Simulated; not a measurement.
# Zn: molecular dynamics (part 2 of 2)

Zn (defect cell, 13 atoms in the cell); DFT PBE-D3(BJ), scalar-relativistic, plane waves, PAW, no spin polarisation; cutoff 420 eV, 2×2×2 k-mesh, Fermi–Dirac smearing of 0.1 eV. It belongs to a series of runs on one base structure; here: dynamics from the last frame of the run before.

Geometry of the input (Å; fractional positions):
```
5.3200  0.0000  0.0000
-3.9900  6.9109  0.0000
0.0000  0.0000  4.9370
Zn 0.0434  0.0189  0.0219
Zn 0.1200  0.2066  0.4210
Zn 0.0084  0.2875  -0.1119
Zn 0.1855  0.5376  0.5486
Zn -0.0378  0.6782  0.0432
Zn 0.0877  0.7952  0.6072
Zn 0.4982  -0.0560  0.1237
Zn 0.7557  0.3309  0.3193
Zn 0.5482  0.3833  -0.1501
Zn 0.6156  0.5549  0.4911
Zn 0.4983  0.6308  0.0583
Zn 0.6790  0.8768  0.5713
Zn 0.4940  0.0914  0.7144
```

**Output, continued**
```
md step    70: t =   315.00 fs  T =  2946.6 K  F+E_penalty+E_count = -43147.61333699 eV  E_kin = 4.570590 eV  conserved = -43146.36839255 eV  (10 SCF iters, 3 dispersion substeps)
md step    71: t =   319.50 fs  T =  2857.9 K  F+E_penalty+E_count = -43147.43208692 eV  E_kin = 4.432979 eV  conserved = -43146.36958658 eV  (8 SCF iters, 3 dispersion substeps)
md step    72: t =   324.00 fs  T =  2812.2 K  F+E_penalty+E_count = -43147.32847953 eV  E_kin = 4.362081 eV  conserved = -43146.37313654 eV  (7 SCF iters, 3 dispersion substeps)
md step    73: t =   328.50 fs  T =  2783.2 K  F+E_penalty+E_count = -43147.25739688 eV  E_kin = 4.317070 eV  conserved = -43146.37607251 eV  (7 SCF iters, 3 dispersion substeps)
md step    74: t =   333.00 fs  T =  2747.3 K  F+E_penalty+E_count = -43147.18003782 eV  E_kin = 4.261364 eV  conserved = -43146.37687450 eV  (8 SCF iters, 3 dispersion substeps)
md step    75: t =   337.50 fs  T =  2700.5 K  F+E_penalty+E_count = -43147.08909966 eV  E_kin = 4.188852 eV  conserved = -43146.37491072 eV  (8 SCF iters, 3 dispersion substeps)
md step    76: t =   342.00 fs  T =  2665.8 K  F+E_penalty+E_count = -43147.01933335 eV  E_kin = 4.134940 eV  conserved = -43146.37018560 eV  (7 SCF iters, 3 dispersion substeps)
md step    77: t =   346.50 fs  T =  2688.3 K  F+E_penalty+E_count = -43147.04306280 eV  E_kin = 4.169884 eV  conserved = -43146.36532811 eV  (7 SCF iters, 3 dispersion substeps)
md step    78: t =   351.00 fs  T =  2808.9 K  F+E_penalty+E_count = -43147.22843138 eV  E_kin = 4.356875 eV  conserved = -43146.36521081 eV  (6 SCF iters, 3 dispersion substeps)
md step    79: t =   355.50 fs  T =  3024.1 K  F+E_penalty+E_count = -43147.57295564 eV  E_kin = 4.690688 eV  conserved = -43146.37120923 eV  (6 SCF iters, 3 dispersion substeps)
md step    80: t =   360.00 fs  T =  3277.0 K  F+E_penalty+E_count = -43147.98679058 eV  E_kin = 5.083050 eV  conserved = -43146.37889209 eV  (10 SCF iters, 3 dispersion substeps)
md step    81: t =   364.50 fs  T =  3493.4 K  F+E_penalty+E_count = -43148.35361081 eV  E_kin = 5.418691 eV  conserved = -43146.38353468 eV  (7 SCF iters, 3 dispersion substeps)
md step    82: t =   369.00 fs  T =  3623.1 K  F+E_penalty+E_count = -43148.59810975 eV  E_kin = 5.619848 eV  conserved = -43146.38450554 eV  (7 SCF iters, 3 dispersion substeps)
md step    83: t =   373.50 fs  T =  3650.8 K  F+E_penalty+E_count = -43148.69962158 eV  E_kin = 5.662753 eV  conserved = -43146.38365626 eV  (6 SCF iters, 3 dispersion substeps)
md step    84: t =   378.00 fs  T =  3583.4 K  F+E_penalty+E_count = -43148.66916692 eV  E_kin = 5.558319 eV  conserved = -43146.38214914 eV  (7 SCF iters, 3 dispersion substeps)
md step    85: t =   382.50 fs  T =  3439.9 K  F+E_penalty+E_count = -43148.53260429 eV  E_kin = 5.335703 eV  conserved = -43146.37974464 eV  (7 SCF iters, 3 dispersion substeps)
md step    86: t =   387.00 fs  T =  3249.5 K  F+E_penalty+E_count = -43148.33113383 eV  E_kin = 5.040402 eV  conserved = -43146.37634120 eV  (7 SCF iters, 3 dispersion substeps)
md step    87: t =   391.50 fs  T =  3050.1 K  F+E_penalty+E_count = -43148.12026068 eV  E_kin = 4.731003 eV  conserved = -43146.37296500 eV  (5 SCF iters, 3 dispersion substeps)
md step    88: t =   396.00 fs  T =  2877.5 K  F+E_penalty+E_count = -43147.95430183 eV  E_kin = 4.463385 eV  conserved = -43146.37097063 eV  (5 SCF iters, 3 dispersion substeps)
md step    89: t =   400.50 fs  T =  2754.2 K  F+E_penalty+E_count = -43147.86693609 eV  E_kin = 4.272142 eV  conserved = -43146.37072788 eV  (6 SCF iters, 3 dispersion substeps)
md step    90: t =   405.00 fs  T =  2685.0 K  F+E_penalty+E_count = -43147.86509354 eV  E_kin = 4.164804 eV  conserved = -43146.37159680 eV  (9 SCF iters, 3 dispersion substeps)
md step    91: t =   409.50 fs  T =  2662.2 K  F+E_penalty+E_count = -43147.93692301 eV  E_kin = 4.129396 eV  conserved = -43146.37298619 eV  (7 SCF iters, 3 dispersion substeps)
md step    92: t =   414.00 fs  T =  2671.4 K  F+E_penalty+E_count = -43148.06083625 eV  E_kin = 4.143726 eV  conserved = -43146.37470365 eV  (6 SCF iters, 3 dispersion substeps)
md step    93: t =   418.50 fs  T =  2695.6 K  F+E_penalty+E_count = -43148.21038553 eV  E_kin = 4.181173 eV  conserved = -43146.37645750 eV  (6 SCF iters, 3 dispersion substeps)
md step    94: t =   423.00 fs  T =  2718.8 K  F+E_penalty+E_count = -43148.36024377 eV  E_kin = 4.217179 eV  conserved = -43146.37758625 eV  (6 SCF iters, 3 dispersion substeps)
md step    95: t =   427.50 fs  T =  2732.7 K  F+E_penalty+E_count = -43148.49615135 eV  E_kin = 4.238696 eV  conserved = -43146.37752969 eV  (5 SCF iters, 3 dispersion substeps)
md step    96: t =   432.00 fs  T =  2739.5 K  F+E_penalty+E_count = -43148.62139552 eV  E_kin = 4.249260 eV  conserved = -43146.37692056 eV  (7 SCF iters, 3 dispersion substeps)
md step    97: t =   436.50 fs  T =  2745.3 K  F+E_penalty+E_count = -43148.74629288 eV  E_kin = 4.258284 eV  conserved = -43146.37743761 eV  (6 SCF iters, 3 dispersion substeps)
md step    98: t =   441.00 fs  T =  2746.7 K  F+E_penalty+E_count = -43148.86527415 eV  E_kin = 4.260405 eV  conserved = -43146.37959893 eV  (6 SCF iters, 3 dispersion substeps)
md step    99: t =   445.50 fs  T =  2727.4 K  F+E_penalty+E_count = -43148.95056429 eV  E_kin = 4.230563 eV  conserved = -43146.38182693 eV  (7 SCF iters, 3 dispersion substeps)
md step   100: t =   450.00 fs  T =  2671.5 K  F+E_penalty+E_count = -43148.97369763 eV  E_kin = 4.143846 eV  conserved = -43146.38243397 eV  (10 SCF iters, 3 dispersion substeps)
md step   101: t =   454.50 fs  T =  2577.0 K  F+E_penalty+E_count = -43148.92915849 eV  E_kin = 3.997195 eV  conserved = -43146.38125460 eV  (7 SCF iters, 3 dispersion substeps)
md step   102: t =   459.00 fs  T =  2457.9 K  F+E_penalty+E_count = -43148.83775735 eV  E_kin = 3.812572 eV  conserved = -43146.37914331 eV  (6 SCF iters, 3 dispersion substeps)
md step   103: t =   463.50 fs  T =  2337.3 K  F+E_penalty+E_count = -43148.73476772 eV  E_kin = 3.625384 eV  conserved = -43146.37704551 eV  (6 SCF iters, 3 dispersion substeps)
md step   104: t =   468.00 fs  T =  2237.2 K  F+E_penalty+E_count = -43148.65559117 eV  E_kin = 3.470155 eV  conserved = -43146.37579799 eV  (6 SCF iters, 3 dispersion substeps)
md step   105: t =   472.50 fs
SCF 210 converged in 7 iterations: F = -43148.558707 eV  dr2 = 7.48e-9
md step   209: t =   940.50 fs  T =  2885.7 K  F+E_penalty+E_count = -43148.55870710 eV  E_kin = 4.476019 eV  conserved = -43146.37801351 eV  (7 SCF iters, 3 dispersion substeps)
iter 1 solved again at ethr=9.66e-6 eV; its pass at ethr=3.10e-3 eV (dr2=1.51e-2 eV) is discarded
SCF iter   1: F=—  HF=-43148.514392 eV  |F-HF|=—  |Δ(HF+E_count)|=         —  Δρ=3.49e-3  dr2=1.57e-2  ethr=9.66e-6  ⟨swp⟩=2.1  Hψ=4509  notcnv=0
preconditioner: auto → Kerker (q_TF=auto, 2.660 Å⁻¹)  [metal: Δε(μ)=0.097 eV  Ē_g=11.389 eV  σ=0.100 eV  W_gap=0.23  n_scr=46 (ndim 8)  ℏωp=34.4 eV  f_vac=0.000  D(μ)=3.48/eV (n_scr^D=20)]
SCF iter   2: F=—  HF=-43148.510616 eV  |F-HF|=—  |Δ(HF+E_count)|=   3.78e-3  Δρ=1.93e-3  dr2=5.63e-3  ethr=9.66e-6  ⟨swp⟩=1.1  Hψ=820  notcnv=0
SCF iter   3: F=—  HF=-43148.509521 eV  |F-HF|=—  |Δ(HF+E_count)|=   1.10e-3  Δρ=9.54e-4  dr2=1.02e-3  ethr=3.61e-6  ⟨swp⟩=2.0  Hψ=1375  notcnv=0
SCF iter   4: F=—  HF=-43148.508941 eV  |F-HF|=—  |Δ(HF+E_count)|=   5.80e-4  Δρ=3.01e-4  dr2=1.56e-4  ethr=6.55e-7  ⟨swp⟩=2.0  Hψ=1375  notcnv=0
SCF iter   5: F=—  HF=-43148.508934 eV  |F-HF|=—  |Δ(HF+E_count)|=   6.92e-6  Δρ=8.50e-5  dr2=1.39e-5  ethr=1.00e-7  ⟨swp⟩=2.4  Hψ=1326  notcnv=0
SCF iter   6: F=—  HF=-43148.508922 eV  |F-HF|=—  |Δ(HF+E_count)|=   1.24e-5  Δρ=5.68e-5  dr2=4.54e-6  ethr=8.92e-9  ⟨swp⟩=2.0  Hψ=1375  notcnv=0
SCF iter   7: F=—  HF=-43148.508972 eV  |F-HF|=—  |Δ(HF+E_count)|=   5.08e-5  Δρ=1.49e-5  dr2=5.54e-7  ethr=2.91e-9  ⟨swp⟩=2.0  Hψ=1368  notcnv=0
SCF iter   8: F=—  HF=-43148.508972 eV  |F-HF|=—  |Δ(HF+E_count)|=   1.45e-8  Δρ=6.82e-6  dr2=9.19e-8  ethr=3.55e-10  ⟨swp⟩=2.1  Hψ=1260  notcnv=0
SCF iter   9: F=—  HF=-43148.508972 eV  |F-HF|=—  |Δ(HF+E_count)|=   9.78e-9  Δρ=4.94e-6  dr2=3.78e-8  ethr=5.89e-11  ⟨swp⟩=2.0  Hψ=1373  notcnv=0
SCF iter  10: F=-43148.508972 eV  HF=-43148.508972 eV  |F-HF|=4.83e-9  |Δ(HF+E_count)|=   1.43e-8  Δρ=1.59e-6  dr2=7.47e-9  ethr=8.33e-12  ⟨swp⟩=3.4  Hψ=3386  notcnv=0
SCF 211 converged in 10 iterations: F = -43148.508972 eV  dr2 = 7.47e-9
md step   210: t =   945.00 fs  T =  2837.2 K  F+E_penalty+E_count = -43148.50897234 eV  E_kin = 4.400766 eV  conserved = -43146.38139574 eV  (10 SCF iters, 3 dispersion substeps)
```

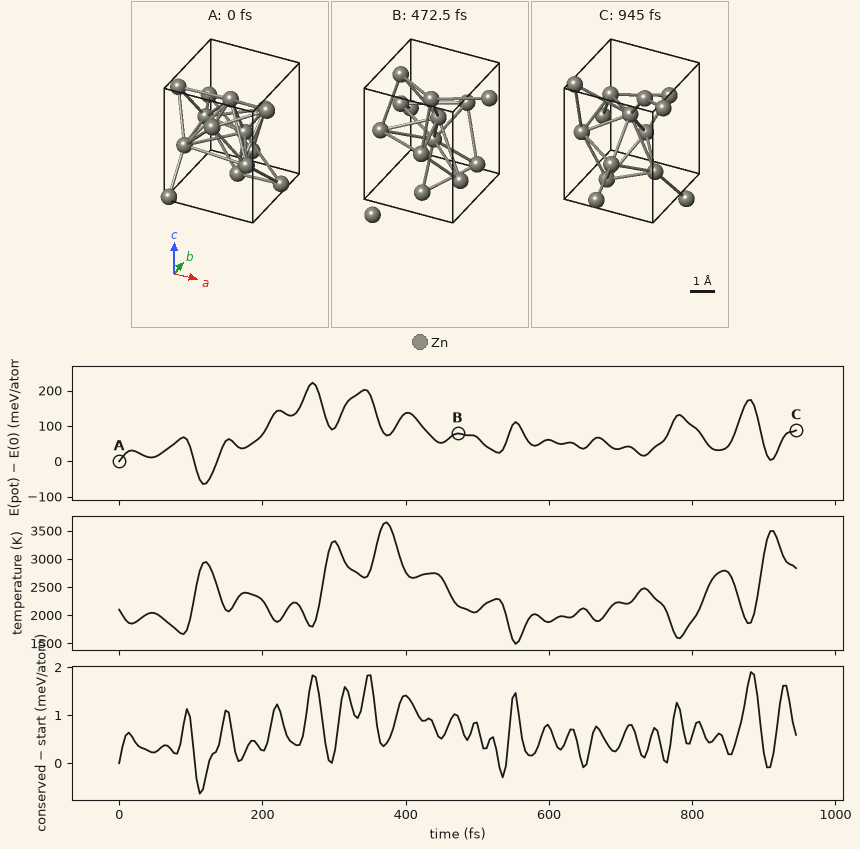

Frames of the molecular dynamics (ball-and-stick, simulation cell, seen slightly off an axis) above the curves, on which the letters mark them. The trajectory kept here has 211 frames over 945 fs. The temperature starts at 2100 K, ranges from 1491 to 3651 K and averages 2222 K over the second half. The potential energy ends 87.5 meV/atom above its first value. The conserved quantity stays within 2.5 meV/atom. With the common drift removed, the root-mean-square displacement is 1.70 Å, and Zn7 has moved furthest (3.19 Å).

```
SCF converged after 10 iterations
Free energy (F): -43148.508972 eV
Harris-Foulkes:  -43148.508972 eV  (|F-HF|=4.83e-9)
Internal energy: -43148.396930 eV  (E = F + TS)
E sigma→0 (E₀):  -43148.452951 eV
Entropy (-TS):   -0.112043 eV (-8.619 meV/atom)
Fermi energy:    11.998730 eV
--- Per-component energies (eV) ---
  E_band       = 765.365689
  E_kinetic    = 1728.837629
  E_local      = -20200.500218  (includes V_loc(G=0)·N_el)
  E_nonlocal   = 7919.909659
  E_hartree    = 8535.318720
  E_xc         = -1809.254816
  E_vxc        = -708.738112  (∫ρ·V_xc dr)
  E_paw        = -23695.604118  (= ΣΔE_a)
  E_vpaw       = -5044.777369  (= ΣTr[D̂ρ^β])
  E_aug_tail   = -0.004685  (compensation charges beyond the density's cutoff)
  E_ewald      = -15621.374470
  E_disp       = -5.724630  (pairwise vdW)
  E_smearing   = -0.112043  (= −TS)
  E_closure    = 0.000000  (closes the sum)
  Σ components = -43148.508972   (vs F -43148.508972, Δ=0.00e0)
--- Forces (eV/Å), atoms counted from 1 ---
  atom   1  Zn     1.13228151    -0.30707637    -1.15505250
  atom   2  Zn    -0.84055639     0.99042156    -0.61556651
  atom   3  Zn    -0.74026817    -0.03836295     0.33826747
  atom   4  Zn    -0.67325750    -0.82617074     1.03041891
  atom   5  Zn     1.27970483    -0.03570696    -0.30627929
  atom   6  Zn     2.57178486     2.15452539    -0.76891381
  atom   7  Zn    -0.15343480    -2.35166138     0.53013947
  atom   8  Zn     0.78165490     0.11915226     1.81597856
  atom   9  Zn     2.06872620     0.78272797    -0.94695929
  atom  10  Zn    -2.16179114    -1.84599265    -0.95381561
  atom  11  Zn    -1.09852302     2.52422378     1.49216869
  atom  12  Zn    -1.29433388    -0.88927905     0.62631069
  atom  13  Zn    -0.87198543    -0.27680111    -1.08669697
  max |Σ_I F_I| component: 1.98e-6 eV/Å
--- MD trajectory: 210 steps, t = 0.0 → 945.0 fs ---
  final state: T = 2837.2 K   F+E_penalty+E_count = -43148.50897234 eV   E_kin = 4.400766 eV
  conserved energy: peak-to-peak 3.296e-2 eV (2.535e-3 eV/atom) over 945.0 fs
```

**Trajectory as extended XYZ (Å, eV, eV/Å), 7 of the 211 frames kept, from step=0 to step=210**
```
13
Lattice="5.3200 0.0000 0.0000 -3.9900 6.9109 0.0000 0.0000 0.0000 4.9370" Properties=species:S:1:pos:R:3:forces:R:3 step=0 time_fs=0.0 energy=-43149.64644 temperature=2100.0
Zn    0.1556    0.1304    0.1081    0.6365  -1.0959  -0.1685
Zn   -0.1856    1.4276    2.0784    0.2714  -0.0536   0.0510
Zn   -1.1022    1.9867   -0.5524   -0.7030   0.3708   0.8722
Zn   -1.1582    3.7150    2.7083   -0.8713   0.7249   0.2335
Zn   -2.9070    4.6871    0.2133    1.7057  -0.2916   1.5474
Zn   -2.7060    5.4954    2.9975    0.1694   1.0729  -1.2745
Zn    2.8739   -0.3874    0.6109    0.0642   0.1355   1.1123
Zn    2.6999    2.2870    1.5765   -0.4062  -1.2315  -0.8512
Zn    1.3869    2.6489   -0.7408    0.5553  -1.6401   2.1933
Zn    1.0612    3.8346    2.4246    0.8636   0.8556  -2.0195
Zn    0.1344    4.3591    0.2880   -2.2621   0.5281  -0.3522
Zn    0.1140    6.0596    2.8205   -0.1483   0.3388   0.0319
Zn    2.2634    0.6313    3.5267    0.1248   0.2863  -1.3756
13
Lattice="5.3200 0.0000 0.0000 -3.9900 6.9109 0.0000 0.0000 0.0000 4.9370" Properties=species:S:1:pos:R:3:forces:R:3 step=35 time_fs=157.5 energy=-43148.89032 temperature=2124.7
Zn    0.8088   -0.2863   -0.2315   -0.3788  -0.0844  -0.0427
Zn   -0.2554    1.3491    2.5161   -1.4458  -0.5130  -0.5281
Zn   -1.0855    2.1686    0.0991    1.2166   0.6560   1.4372
Zn   -1.9536    3.4917    3.1432    0.6336   0.7765  -0.6349
Zn   -2.6815    4.2169    0.6685    2.0891   0.7595  -1.0530
Zn   -2.6485    6.3745    2.2360    0.5348  -0.7782   0.0188
Zn    3.6745   -0.3370    0.7611   -1.0759   2.5564  -2.7056
Zn    1.7524    1.9223    1.2315    0.5543  -1.1931  -0.3878
Zn    1.1031    2.7020   -1.1338    0.5695  -1.2011   2.5407
Zn    0.9251    3.9559    2.0978   -0.5816   0.2232   0.8000
Zn    0.1408    4.4757    0.1206   -1.2579  -0.1272  -2.5565
Zn    0.0797    5.9137    2.6706   -0.2598   0.0347   4.8496
Zn    2.7703    0.9284    3.8805   -0.5981  -1.1094  -1.7376
13
Lattice="5.3200 0.0000 0.0000 -3.9900 6.9109 0.0000 0.0000 0.0000 4.9370" Properties=species:S:1:pos:R:3:forces:R:3 step=70 time_fs=315.0 energy=-43147.61334 temperature=2946.6
Zn    1.0749   -0.9062   -0.4095   -0.0688   2.4725  -2.2259
Zn   -0.8688    1.6518    3.0826    0.6345   2.6666  -2.5005
Zn   -1.1480    2.0483    0.5256    1.7294   0.7690   0.7086
Zn   -2.3119    4.2788    2.7612    0.7905  -1.7345   0.3853
Zn   -2.6789    4.0151    0.2495    1.1683  -2.7669   1.3620
Zn   -2.4060    6.3418    1.8289    0.0183   0.5030   1.0815
Zn    4.3633   -0.5458    0.8998   -0.1734   2.6140   2.4891
Zn    1.9732    1.6745    1.3592   -0.7022   0.7811   0.9693
Zn    1.1131    2.5207   -1.0924   -0.2285   1.3355  -0.1318
Zn    0.7079    3.8979    1.7315   -1.0467  -0.5564   2.1849
Zn    0.0633    4.6325   -0.2989   -1.9107  -3.6126  -2.1712
Zn    0.2018    6.4281    3.3530    0.8058  -2.1272  -2.1977
Zn    2.5463    0.8378    4.0692   -1.0165  -0.3440   0.0466
13
Lattice="5.3200 0.0000 0.0000 -3.9900 6.9109 0.0000 0.0000 0.0000 4.9370" Properties=species:S:1:pos:R:3:forces:R:3 step=105 time_fs=472.5 energy=-43148.62306 temperature=2171.3
Zn    1.3697   -0.8867   -0.2452    1.3865  -0.0885   0.3164
Zn   -0.6523    1.6605    2.6060    0.5581   2.5064   0.3936
Zn    0.5513    1.6728    0.3939   -0.8541   0.8246  -0.9426
Zn   -2.4438    4.7291    2.8120    1.9761  -1.2862  -0.7978
Zn   -2.7180    3.2292    0.6858    0.2403   1.6905   0.0920
Zn   -3.5455    6.4477    2.0489    2.7507   0.9545   1.3366
Zn    4.5114   -0.5370    0.3647   -2.2673  -1.5043  -2.0481
Zn    2.1675    1.2803    2.1916    0.0618  -0.2872   0.5446
Zn    1.3413    3.1738   -1.6682   -0.3768  -1.1278   1.0480
Zn   -0.1225    4.3773    1.7549   -0.1645  -0.7550  -0.6266
Zn   -0.5779    4.1352   -0.6553   -0.3543  -0.1047   0.6949
Zn   -0.2552    6.5572    2.9249   -2.4310  -2.0540   1.2954
Zn    3.0045    1.0361    4.8458   -0.5254   1.2317  -1.3064
13
Lattice="5.3200 0.0000 0.0000 -3.9900 6.9109 0.0000 0.0000 0.0000 4.9370" Properties=species:S:1:pos:R:3:forces:R:3 step=140 time_fs=630.0 energy=-43148.95281 temperature=1958.5
Zn    2.0451   -0.5923    0.3641    1.1148   0.2127  -1.1509
Zn   -0.6173    1.3950    2.6303    2.1601   3.2161   1.3169
Zn    0.0235    1.2777    0.3078    0.8433   1.0147  -0.5659
Zn   -2.0706    4.7210    2.7100    0.0871  -0.8610  -0.8461
Zn   -3.1634    4.2505    0.7346    0.9382  -2.2277  -0.3214
Zn   -3.3716    6.3810    2.2712   -1.0802   1.3450   0.4826
Zn    4.7771   -1.0128    0.0739   -1.8292   0.2419  -1.2550
Zn    2.4901    1.5490    1.9108   -2.1406   1.4959   0.0729
Zn    1.1766    3.2707   -1.2814    0.6756  -0.2835   0.2200
Zn    0.0560    3.6677    1.6443   -1.0296   0.1069  -0.3594
Zn   -1.1103    3.7942   -0.6116    1.6212  -1.2642   2.2799
Zn   -0.5123    6.5580    2.7682   -1.1645  -3.0446   0.9807
Zn    2.9074    1.6156    4.5374   -0.1961   0.0479  -0.8543
13
Lattice="5.3200 0.0000 0.0000 -3.9900 6.9109 0.0000 0.0000 0.0000 4.9370" Properties=species:S:1:pos:R:3:forces:R:3 step=175 time_fs=787.5 energy=-43148.03010 temperature=1657.0
Zn    2.6299   -1.2796    0.4041   -0.3209   0.4417  -0.7233
Zn   -0.7763    1.7124    2.7003    1.1186   1.5969   0.0468
Zn    0.1081    0.9610    0.3399   -0.1321   2.1001   1.1031
Zn   -2.1100    4.5612    3.0866    0.6631  -0.9850   0.8097
Zn   -3.0618    3.8431    0.9483   -1.2791   1.1536  -0.9577
Zn   -3.1471    6.5685    2.3333    0.0533   1.2240  -1.9924
Zn    5.0114   -0.7954   -0.8037   -1.4396  -3.2993   1.4711
Zn    2.2462    1.6109    1.4676   -1.1159   2.2104   0.5178
Zn    0.9012    3.3180   -1.3666    0.5790   0.0350   0.1000
Zn    0.4038    5.1241    1.9547   -0.4531  -1.6538  -0.8243
Zn   -1.0079    3.1223    0.1517    0.3824  -0.0522  -0.0668
Zn   -0.9467    6.9368    2.6129    2.4689  -4.5942  -0.2323
Zn    2.3796    1.1922    4.2307   -0.5246   1.8231   0.7485
13
Lattice="5.3200 0.0000 0.0000 -3.9900 6.9109 0.0000 0.0000 0.0000 4.9370" Properties=species:S:1:pos:R:3:forces:R:3 step=210 time_fs=945.0 energy=-43148.50897 temperature=2837.2
Zn    2.4286   -0.5065    0.5476    1.1323  -0.3071  -1.1551
Zn   -0.8588    1.9553    2.4287   -0.8406   0.9904  -0.6156
Zn   -0.1808    0.8256   -0.0257   -0.7403  -0.0384   0.3383
Zn   -1.7113    4.5747    3.4012   -0.6733  -0.8262   1.0304
Zn   -3.5665    3.7764    0.8041    1.2797  -0.0357  -0.3063
Zn   -3.4268    5.8623    1.8537    2.5718   2.1545  -0.7689
Zn    5.6270   -1.0997   -0.8375   -0.1534  -2.3517   0.5301
Zn    1.4186    1.4383    1.5455    0.7817   0.1192   1.8160
Zn    0.9520    3.0648   -1.5818    2.0687   0.7827  -0.9470
Zn   -0.0237    5.0244    1.9547   -2.1618  -1.8460  -0.9538
Zn   -0.4172    3.0346    0.1861   -1.0985   2.5242   1.4922
Zn   -0.5381    6.9798    3.1028   -1.2943  -0.8893   0.6263
Zn    2.9273    1.9454    4.6803   -0.8720  -0.2768  -1.0867
```

**Results in brief**

- outcome: finished
- mean temperature over the second half: 2222 K
- trajectory: 210 steps, 945 fs
- ensemble: nvt_nose_hoover
- temperature in the input: 2100.0 K
- time step: 4.5 fs
- electrons treated: 156
- potential energy (free energy of the electrons) (last step): −43148.5090 eV
- Fermi energy (last step): 11.999 eV
- largest force (length of the vector) (last step): 3.442 eV/Å
- hardware: 1 thread of Arm Neoverse V1, 24 GiB of memory available, shared host
- wall time: 30 min
- peak memory: 0.62 GiB

The k-point mesh may be coarse for a cell of this size, so the results may not be converged.
